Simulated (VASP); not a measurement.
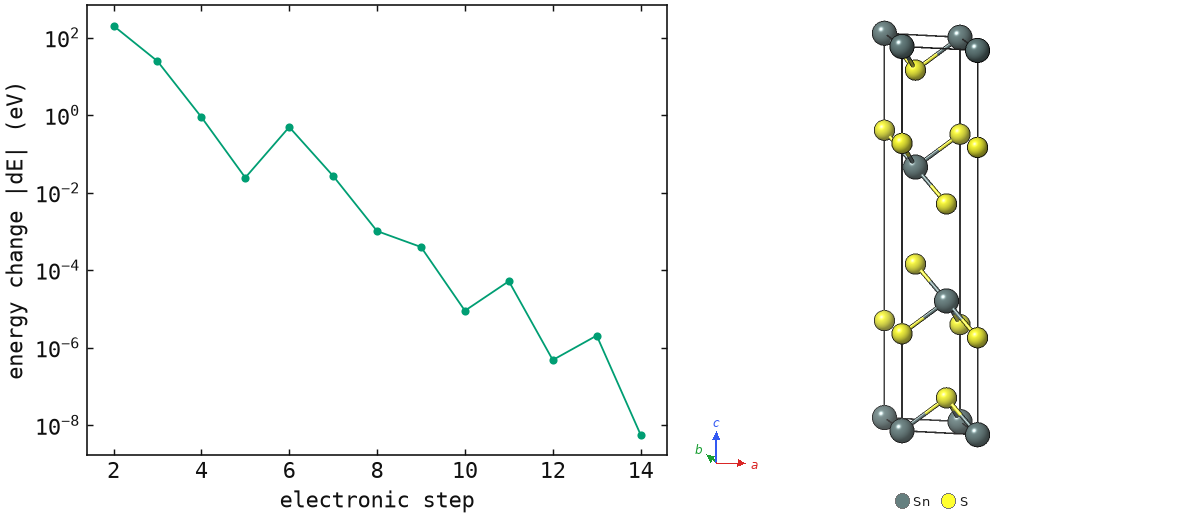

Beside the plot: the structure in its conventional cell.

The plot shows the electronic steps of a calculation: energy change |dE|.

- system: SnS2 (R-3m, 3 atoms in the cell)
- method: DFT, PBE, plane waves, PAW (VASP); cutoff 520 eV, 8×8×8 k-mesh, Fermi–Dirac smearing of 0.02 eV

Question: Did the calculation converge?

Answer: Converged, in 14 steps. The energy change falls unevenly and jumps up by a factor of two or more 3 times on the way down, most sharply at step 6 (by a factor of about 20). The jump at step 6 comes where the charge density, held fixed for the first 5 steps, starts to be updated.

Question: Read the energy change at the first and at the last step drawn.

Answer: It starts near 200 and ends near 6 × 10⁻⁹ eV.

Time and hardware: the PBE single point behind this (3 atoms in its input) needed 3.9 min (wall time) on one MPI rank of Intel Xeon Platinum 8488C. The command was `mpirun -np 1 vasp_std`. The host was shared, so the time is rough.
